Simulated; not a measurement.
## Electronic structure of HfSi in real space

Input

```
crystal:
  lattice:
    - [0.0, 2.6760279008, 2.6760279008]
    - [2.6760279008, 0.0, 2.6760279008]
    - [2.6760279008, 2.6760279008, 0.0]
  atoms:
    - { symbol: Hf, position: [0.5, 0.5, 0.5] }
    - { symbol: Si, position: [0.0, 0.0, 0.0] }
basis:
  ecutwfc: 420
kpoints:
  mp_grid: { grid: [18, 18, 18] }
hamiltonian:
  xc: pbe
scf:
  occupations: { method: gaussian, width: 0.1 }
output:
  forces: true
  stress: true
  eigenvalues: true
  write_density: true
  write_potential: true
  elf: true
  volumetric_format: npy
relax:
  adjacent_minimum: "off"
  f_tol: 0.01
  max_steps: 80
  cell: { stress_tol: 0.05 }
```

Command:

```sh
dft run input.yaml --threads 1 --pin off --max-ram 2560MiB --backend cpu --events-out ev --progress --plain --runs-dir out
```

Below, planes, directions and counts refer to the conventional cell (a = 5.36 Å, b = 5.36 Å, c = 5.36 Å, α = 90.00°, β = 90.00°, γ = 90.00°).

Space group Fm-3m; a structure generated by program, which may or may not match a known phase.

The calculation used DFT PBE, scalar-relativistic, plane waves, PAW.

Core electrons are frozen (PAW), and the valence fields are smoothed inside the atomic spheres.

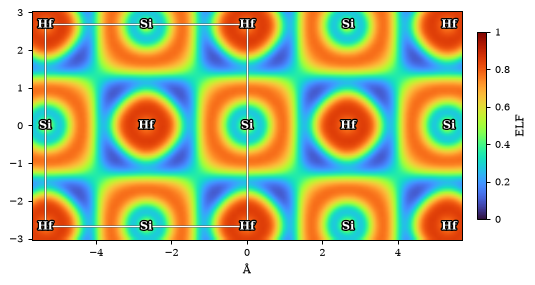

Figure 1. ELF on the (100) plane of the conventional cell.

Question: What does the map show?

Answer: The section cuts through Hf and Si sites. Hf–Si (2.68 Å): the ELF peaks at about 0.75 in the valence shell of Si, 0.9 Å from its nucleus, and is about 0.40 at the midpoint. The features right at Hf lie inside the PAW spheres, where the map follows smoothed inner orbitals and isn't to be read closely.

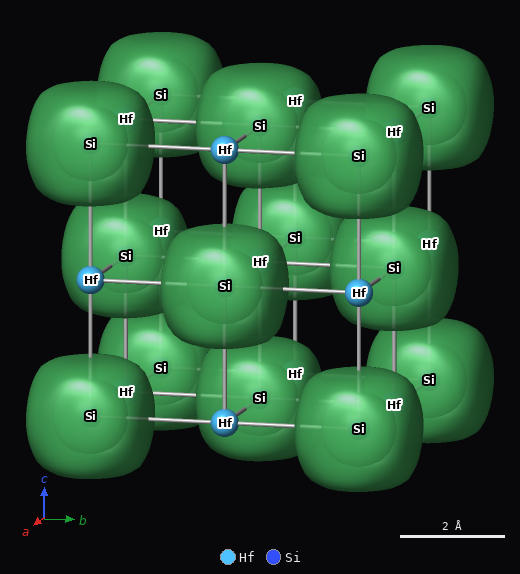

Figure 2. Isosurface of the ELF at 0.65 (green), seen slightly off an axis. Only the valence region is drawn (cores and ρ < 0.01 e/Å³ removed). Sticks mark near contacts.

Question: Identify the bonds, lone pairs and shells in this picture.

Answer: The surface consists of four regions wrapped around Si (the valence shell of each), counted in one cell of 8 atoms. Regions shared between cells count once.

Question: Does the calculation make it a metal, or give it a gap?

Answer: It has no gap at the Fermi level at this level of theory.

A run of the PBE cell relaxation behind this (2 atoms in its input) took 37 s of wall time on one thread of Arm Neoverse V1, with a peak memory of 0.42 GiB. The host was shared with other jobs. The program was a development build.
